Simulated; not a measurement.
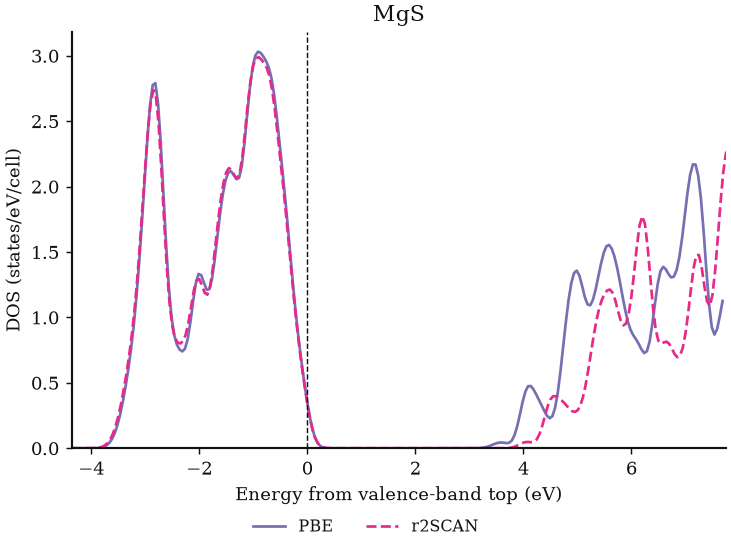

Total densities of states of MgS, space group R3m (No. 160), 2 atoms in the cell, zincblende type, epitaxial (111) strain −4.0%, by two methods on the same cell. The curves are built from the levels of the k mesh with Gaussians 0.3 eV wide, which also blur the band edges. Each is counted from its own valence-band top.

Q: What changes from one method to the other?

A: PBE gives a gap of 3.45 eV and r2SCAN gives a gap of 4.04 eV.

Settings. PBE: DFT, PBE, plane waves, PAW, no spin polarisation, 8×8×8 k mesh, 420 eV cutoff, Fermi-Dirac smearing of 0.02 eV. r2SCAN: DFT, r2SCAN, plane waves, PAW, no spin polarisation, 8×8×8 k mesh, 500 eV cutoff.

Of two timed runs behind this (inputs of 2 atoms), the shorter took 1.3 s of wall time and the longer 3 s, on 2 threads of AMD EPYC 7R13 (Zen 3). The hosts were shared with other jobs. The program was a development build.
